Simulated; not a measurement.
**CH2F4: density, localisation and related maps**

```xyz
7

F    -0.1077   -0.6303   -2.2767
H    -0.1056    0.1640   -1.7974
F    -1.0298   -0.6684    0.8198
C     0.0470    0.1045    0.8729
F     1.1315   -0.6261    0.6522
F    -0.0475    1.0317   -0.1137
H     0.1122    0.6247    1.8430
```

At this geometry the atoms fall into two loosely joined parts.

All numbers below come from RKS B3LYP/def2-SVP.

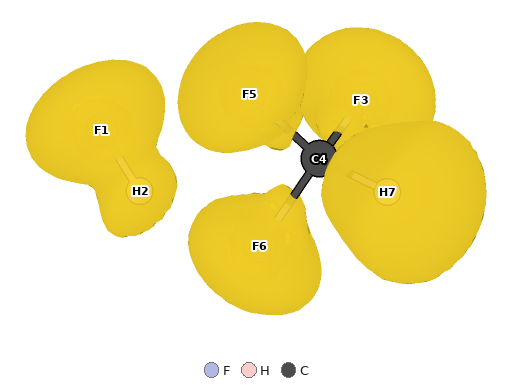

Figure 1. Isosurface of the electron localisation function at 0.75 (yellow), seen at an oblique angle. Core shells and regions of very low density are left out.

### Where are the electrons localised?

The ELF exceeds this value in one region around a hydrogen nucleus, three regions on F in which the atom's valence shell and bonds are merged and one joined region spread over several atoms (F, H), in which their bonds and any lone pairs are merged. Profiles from the grid: C–F (1.33 Å): the ELF peaks at about 0.85 between the atoms (a shared but strongly polarised pair). F–H (0.93 Å): the ELF climbs to about 1 towards the hydrogen, as it does in any bond to H (an ordinary covalent bond to hydrogen).

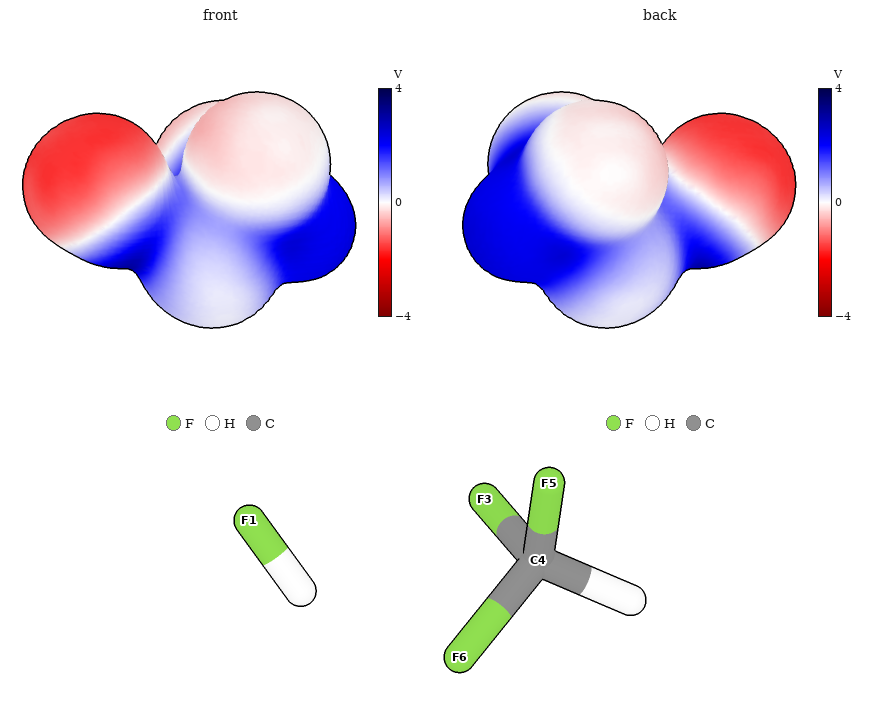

Figure 2. The molecular electrostatic potential painted on the density surface at 0.004 e/bohr³, seen from the front and from behind; the colour scale runs from red (negative) to blue (positive). The bare structure is drawn below in the same view.

### Describe the electrostatic potential map.

The most negative region (about −1.6 V, or −37 kcal/mol for a unit charge) lies over F1, the most positive (about +2.9 V, or +67 kcal/mol for a unit charge) over H2.

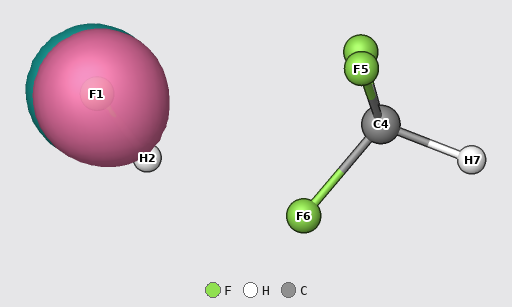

Figure 3. The HOMO at ±0.2 Å⁻³ᐟ² (teal and pink are the two phases), seen across its widest extent.

### What is the character of this orbital?

It lies mainly on F1 (about 95 %); largely a lone pair of F1. Its energy is −10.06 eV.

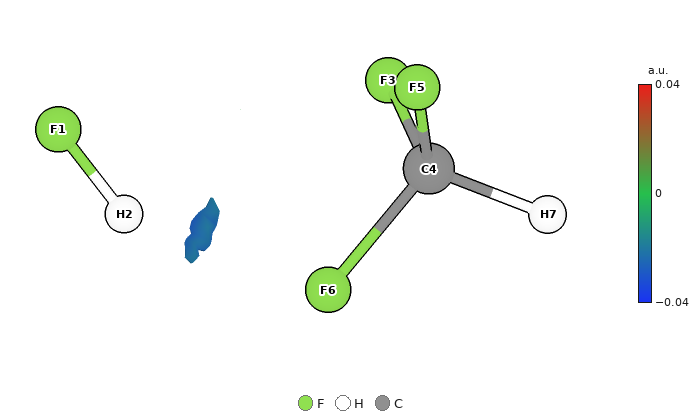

Figure 4. Non-covalent interaction (NCI) plot: the surface where the reduced density gradient is 0.5, for densities under 0.05 a.u., coloured by sign(λ₂)ρ; seen across its widest extent.

### Identify the weak interactions.

H2···F6 (1.9 Å): a hydrogen bond (blue, attractive).

Timing: the B3LYP/def2-SVP relaxation behind this (7 atoms in its input) needed 32 s (wall time) on one thread of Intel Xeon 6975P-C (Granite Rapids). The command was `dft run input.yaml --threads 1 --pin off --max-ram 2048MiB --backend cpu --events-out ev --progress --plain --runs-dir out`. The host was shared, and the program was a development build.
